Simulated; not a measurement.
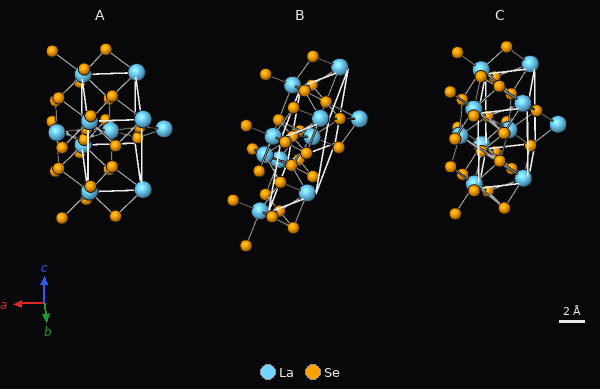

3 geometries from one relaxation of solid LaSe2 (built on the MgH2-136 type type), in shuffled order. The picture is a ball-and-stick view of the cell of the calculation, reduced to other axes, seen from a free direction. Lengths and directions refer to the drawn axes.

Case: shaken.

The calculation used an electronic-structure code, DFT, PBEsol, plane waves, PAW. (plane-wave cutoff 420 eV; k-point mesh 4 × 4 × 4; occupations fermi dirac; smearing width 0.05 eV; no spin polarisation; cell and atoms relaxed; force threshold 0.01 eV/Å; at most 120 steps)

Order the frames from highest to lowest energy.

Answer. A, C, B. They are steps 0, 11, 36, at +3.519 eV per cell of the calculation, +1.327 eV per cell of the calculation relative to the last. Over 32 accepted moves (36 points after the start) the energy falls by 3.519 eV per cell of the calculation. Largest force component: 1.7 eV/Å at the start, 0.0018 eV/Å at the end. The pressure goes from 0.48 to 0.00 GPa. The line search rejected the trial steps at points 12, 32 of the run, counted from 0. At 2 points the geometry stayed and the basis and grid were re-selected for the new cell (energy shift of 69.7 meV per cell of the calculation at most each time). A Se atom moves most relative to the cell: 2.04 Å along [3 1 1]. Largest moves by element: Se 2.04 Å, La 0.82 Å. The volume changes by −25.1 %, with a 4.427 → 4.308 Å (−2.7 %), b 6.929 → 6.992 Å (+0.9 %), c 6.983 → 7.089 Å (+1.5 %), α 89.8° → 100.8°, β 88.2° → 107.7°, γ 88.1° → 52.0°. Some distances before and after: La–Se 6.735 → 2.973 Å, La–Se 5.339 → 2.973 Å, La–Se 3.026 → 5.234 Å, La–Se 5.327 → 3.131 Å. New bonds form: La–Se (5.13 → 3.13 Å), La–Se (5.17 → 2.97 Å), La–Se (5.33 → 3.13 Å), La–Se (5.34 → 2.97 Å). Bonds break: La–Se (3.03 → 5.23 Å). Bond angles that change, for instance: Se–La–Se 91.3° → 153.7°, Se–La–Se 97.9° → 153.7°, La–Se–La 132.9° → 180.0°. The space group (tolerance 0.01 Å) goes from P1 (No. 1) to Cmcm (No. 63).

The PBEsol relaxation behind this (6 atoms in its input) needed 10 min (wall time) on 2 threads of Arm Neoverse V2, with a peak memory of 0.62 GiB. Launch command: `dft run input.yaml --threads 2 --pin off --max-ram 2211MiB --backend cpu --events-out ev --progress --plain --runs-dir out`. The host was shared, so the time is rough. The program was a development build.
